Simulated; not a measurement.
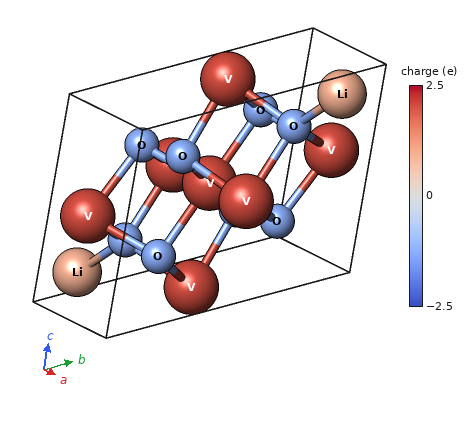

A ball-and-stick rendering, viewed slightly off an axis. The wireframe shows the simulation cell. The atoms of this LiV2O4 cell are coloured by their Bader charge.

Level of theory and settings: DFT, PAW plane waves, r2SCAN, a plane-wave cutoff of 500 eV, a 7×7×7 grid in reciprocal space, Fermi-Dirac smearing of 0.1 eV, no spin polarisation. The pressure of the cell is -11 GPa.

Give the charges by element.

Most positive: V; most negative: O. Charges: about Li +0.9 e; V +2.0 e; O -1.2 e.

Provenance: a generated cell, made by putting these elements into a known structure type (the compound may or may not exist in this form); not relaxed. An electronic-structure calculation with the program was run on it.

At this level of theory the cell isn't at rest (stretched, at -11 GPa), so its distances can differ from those at equilibrium, the more so the softer the solid.

The run behind this (14 atoms in its input) took 2.4 min of wall time on one thread (processor not recorded). The program was a development build.
